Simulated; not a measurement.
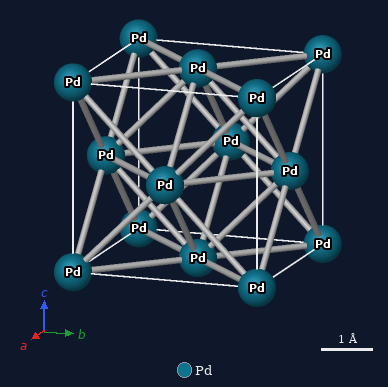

Structure drawing (ball-and-stick), viewed slightly off an axis. Thin lines show the conventional unit cell, with boundary atoms drawn in all their periodic places.

Question: Count the atoms in the cell.

Answer: 4 (palladium), counting shared atoms by their share.

Question: What are the crystal system and the lattice centring?

Answer: Face-centred cubic.

Question: Identify the space group.

Answer: Fm-3m (No. 225), with Pd on 4a.

Question: Which prototype does it follow?

Answer: Face-centred cubic (Cu type).

Question: How far does the bonding extend?

Answer: The bonds build a three-dimensional framework.

The starting point was the standard structure of this element. The cell was then set to another volume. It was the input of a calculation with the program.

Run time: a run of the r2SCAN single point behind this took 2.7 s on 2 threads (processor not recorded). The program was a development build.
